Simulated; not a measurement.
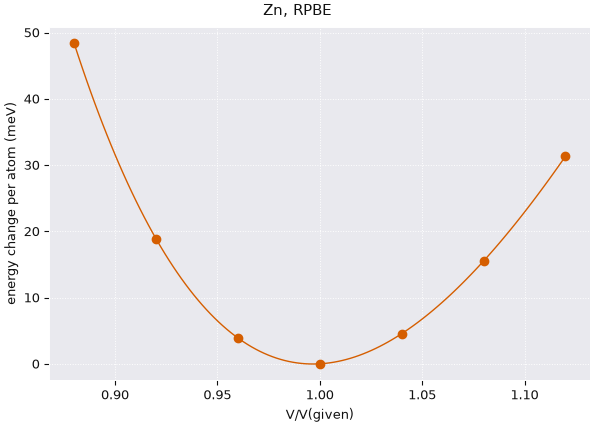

The figure shows the energy change per atom against V/V(given) for Zn, space group P6/mmm (No. 191).

Starting cell:
```yaml
crystal:
  lattice:
    - [4.55611, 0.00000, 0.00000]
    - [-2.27806, 3.94571, 0.00000]
    - [0.00000, 0.00000, 2.73091]
  atoms:
    - { symbol: Zn, position: [0.00000, 0.00000, 0.00000] }
    - { symbol: Zn, position: [0.33333, 0.66667, 0.50000] }
    - { symbol: Zn, position: [0.66667, 0.33333, 0.50000] }
```

Computed with an electronic-structure code: plane-wave DFT, scalar-relativistic PAW made under PBE with cores redone for the functional, no dispersion; the given relaxed cell is scaled uniformly, energy at zero smearing counts from the unscaled cell, pressure at the given Fermi-Dirac smearing is positive in compression. Level: RPBE, no spin polarisation.

wave cutoff 420 eV; smearing width 0.1 eV; k mesh 9×9×13.

V(given) is 16.36 Å³/atom.

From this curve and the settings, what does the calculation give for the pressure at the same points?

The pressure falls from 9.43 GPa at V/V(given) 0.88 to −4.32 GPa at 1.12, and changes sign near 1.00.

```tsv
V/V(given)	pressure (GPa)
0.88	9.43
0.92	5.38
0.96	2.28
1.00	-0.10
1.04	-1.91
1.08	-3.29
1.12	-4.32
```

Timing: 7 timed runs behind this (RPBE equation of state; inputs of 3 atoms) took 3.1 to 4.1 s of wall time each (median 3.2 s), on 2 threads (processor not recorded). The program was a development build.
